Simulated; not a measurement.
# CsPbBr$_{3}$: what the fields show

Input

```
crystal:
  lattice:
    - [6.0321059188, 0.0, 0.0]
    - [0.0, 6.0321059188, 0.0]
    - [0.0, 0.0, 5.921487069]
  atoms:
    - { symbol: Cs, position: [0.0, 0.0, 0.0] }
    - { symbol: Pb, position: [0.5, 0.5, 0.5] }
    - { symbol: Br, position: [0.5, 0.5, 0.0] }
    - { symbol: Br, position: [0.5, 0.0, 0.5] }
    - { symbol: Br, position: [0.0, 0.5, 0.5] }
kpoints:
  mp_grid: { grid: [4, 4, 4] }
  band_path:
    path: [[0.0, 0.0, 0.0], [0.0, 0.5, 0.0], [0.5, 0.5, 0.0], [0.5, 0.5, 0.5]]
    npoints: 1
hamiltonian:
  xc: hse06
scf:
  occupations: { method: fixed }
  n_extra_bands: 5
output:
  forces: true
  stress: true
  eigenvalues: true
  write_density: true
  write_potential: true
  elf: true
  volumetric_format: npy
```

Launched as:

```sh
dft run input.yaml --threads 4 --pin off --max-ram 4608MiB --backend cpu --events-out ev --progress --plain --runs-dir out
```

Below, planes, directions and counts refer to the conventional cell (a = 6.03 Å, b = 6.03 Å, c = 5.92 Å, α = 90.00°, β = 90.00°, γ = 90.00°).

Space group P4/mmm; started from the cubic perovskite prototype, which need not be the ambient phase; changed on purpose from its base cell (epitaxial xy strain +1.5%).

The calculation used DFT, HSE06, plane waves, PAW.

Core electrons are frozen (PAW), and the valence fields are smoothed inside the atomic spheres.

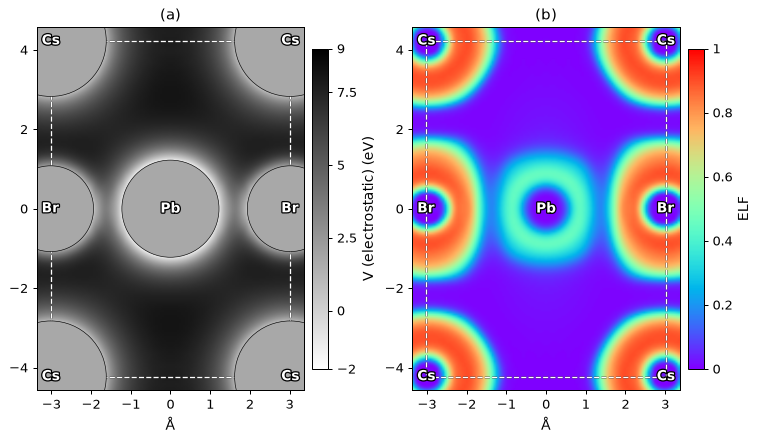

Figure 1. (a) electrostatic potential energy of an electron; (b) ELF on the (101) plane of the conventional cell. Grey discs cover the atomic cores in the potential map.

What do the fields say about this system?

Answer. The plane passes through Cs, Pb and Br nuclei.
Cs–Br (4.23 Å): the ELF is about 0 at the midpoint; a closed-shell, largely ionic contact.
Pb–Br (3.02 Å): the ELF is about 0.25 at the midpoint.
The features right at Cs lie inside the PAW spheres, where the map follows smoothed inner orbitals and isn't to be read closely.
Outside the cores the potential energy rises away from the atoms and is highest about 2.2 Å from the nearest atoms; its zero is arbitrary.

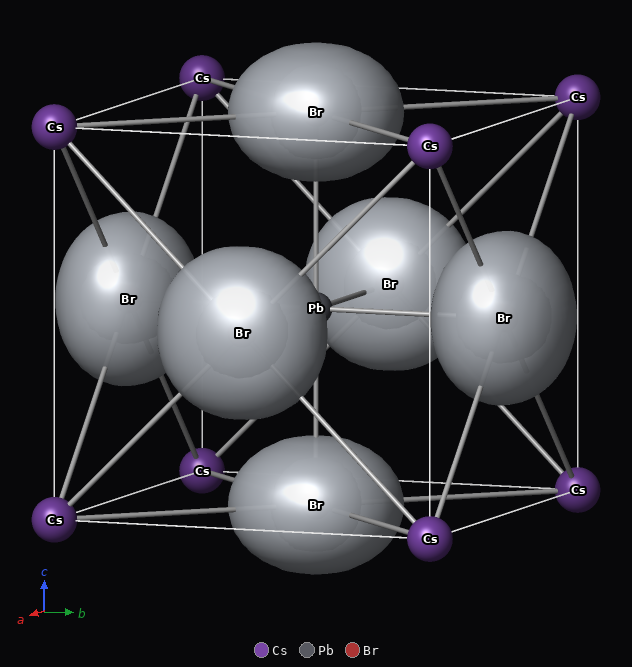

Figure 2. Isosurface of the electron localisation function at 0.8 (grey), seen slightly off an axis. Only the valence region is drawn (cores and ρ < 0.01 e/Å³ removed). Sticks mark near contacts.

Identify the bonds, lone pairs and shells in this picture.

Answer. The ELF exceeds this value in three regions wrapped around Br (the valence shell of each), counted in one cell of 5 atoms. Regions shared between cells count once. Profiles from the grid: Pb–Br (2.96 Å): the ELF is about 0.25 at the midpoint.

Does the calculation make it a metal, or give it a gap?

Answer. It is gapped, with a Kohn–Sham gap of 2.3 eV at the computed k-points, an upper bound to the gap of this method.

Time and hardware: the HSE06 single point behind this (5 atoms in its input) needed 3.3 min on 4 threads of Intel Xeon Platinum 8259CL (Skylake/Cascade Lake), with a peak memory of 3.5 GiB. The host was shared, so the time is rough. The program was a development build.
